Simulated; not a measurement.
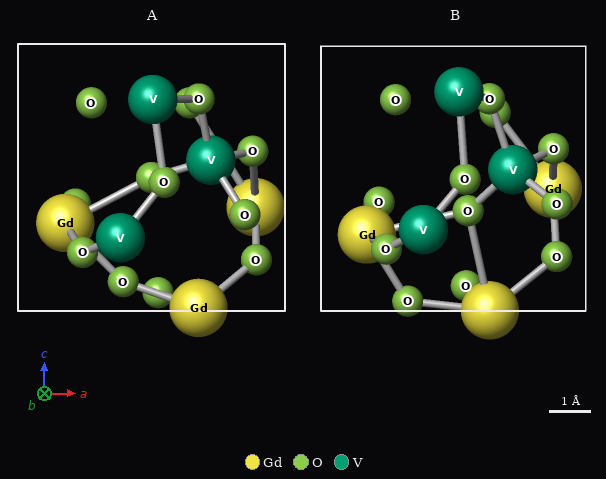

Two geometries of an amorphous cell of composition GdVO4 (coarse preliminary run), drawn at one scale. One is the start of a relaxation, the other its converged end. Style: ball-and-stick. Shown: the cell of the calculation (origin shifted), along the b axis.

The calculation used DFT PBEsol, scalar-relativistic, plane waves, PAW. Set-up: plane-wave cutoff 420 eV; k-point mesh 1 × 1 × 1; occupations gaussian; smearing width 0.05 eV; collinear spin; cell relaxed at fixed shape; force threshold 0.05 eV/Å; at most 45 steps.

> Which of the two is the end point?

Structure B is the relaxed one. The largest move relative to the cell is that of an O atom, 0.88 Å along [1 0 −2]. Largest moves by element: O 0.88 Å, Gd 0.59 Å, V 0.35 Å. The volume changes by −2.4 %, with a = b = c 6.675 → 6.621 Å (−0.8 %). Near-neighbour distances that change, for instance: Gd–O 3.520 → 2.672 Å, Gd–O 3.179 → 2.402 Å, Gd–O 2.662 → 2.328 Å, Gd–O 2.813 → 2.481 Å. New bonds form, among them: Gd–O (3.52 → 2.67 Å). Bond angles that change, for instance: Gd–O–Gd 152.1° → 127.1°, O–V–O 136.1° → 115.4°, Gd–O–V 127.8° → 107.4°. After 10 accepted moves (12 points after the start) the energy has fallen by 103 meV per atom. The largest force component goes from 2.5 to 0.047 eV/Å. The pressure goes from 0.95 to −0.17 GPa. The line search rejected the trial step at point 8 of the run, counted from 0. At 1 point the geometry stayed and the basis and grid were re-selected for the new cell (energy shift of 0.4 meV per atom at most each time). The run took 22 s on 8 threads of Arm Neoverse V2 (shared host), peak memory 0.59 GiB.

Limits of the set-up: the periodic images lie only 6.7 Å apart, so the values are limited by the cell's size.
